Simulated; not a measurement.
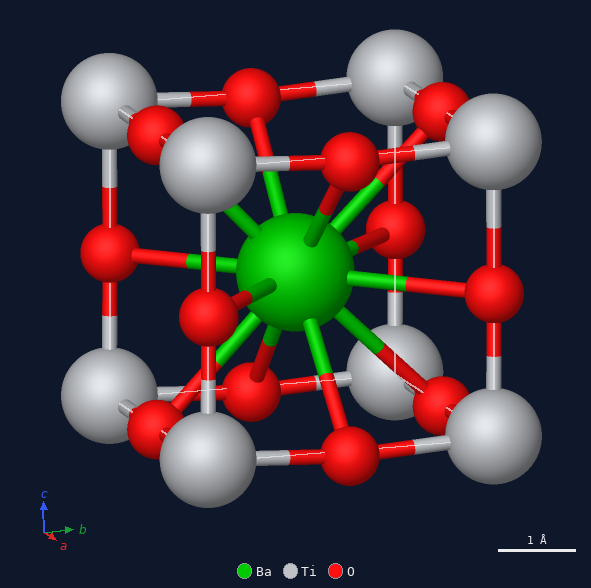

Ball-and-stick drawing of the structure, looking slightly off an axis. The simulation cell is outlined; an atom on or near a face, edge or corner is repeated at each equivalent position.

```
CELL_PARAMETERS angstrom
3.97907 -0.00414 -0.00232
-0.00414 3.97266 0.00913
-0.00232 0.00913 3.96752
ATOMIC_POSITIONS crystal
Ba 0.50781 0.47299 0.49879
Ti 0.00648 0.99466 0.00883
O 0.48422 0.99637 0.99713
O 0.99739 0.49459 0.97870
O 0.97802 0.00715 0.48622
```

Setup: DFT, PAW plane waves, PBE; wavefunction cutoff 420 eV, Brillouin-zone sampling on a 5×5×5 mesh, Fermi-Dirac smearing of 0.1 eV, no spin polarisation.

What charge does Bader's analysis assign to each element?

Ba +1.53 e; Ti +2.21 e; O -1.25 e.

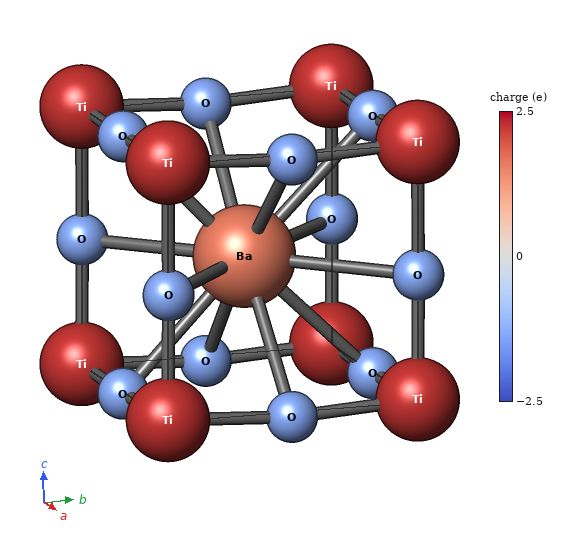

The atoms coloured by those charges.

The geometry is that of a known structure type with the cell strained and the atoms shaken on purpose, without relaxation. A calculation with the program used it as input.

At this level of theory the cell isn't at rest (compressed, at 8 GPa and force components up to 0.6 eV/Å), so its distances can differ from those at equilibrium, the more so the softer the solid.

The run behind this (5 atoms in its input) took 25 s of wall time on 2 threads (processor not recorded). The program was a development build.
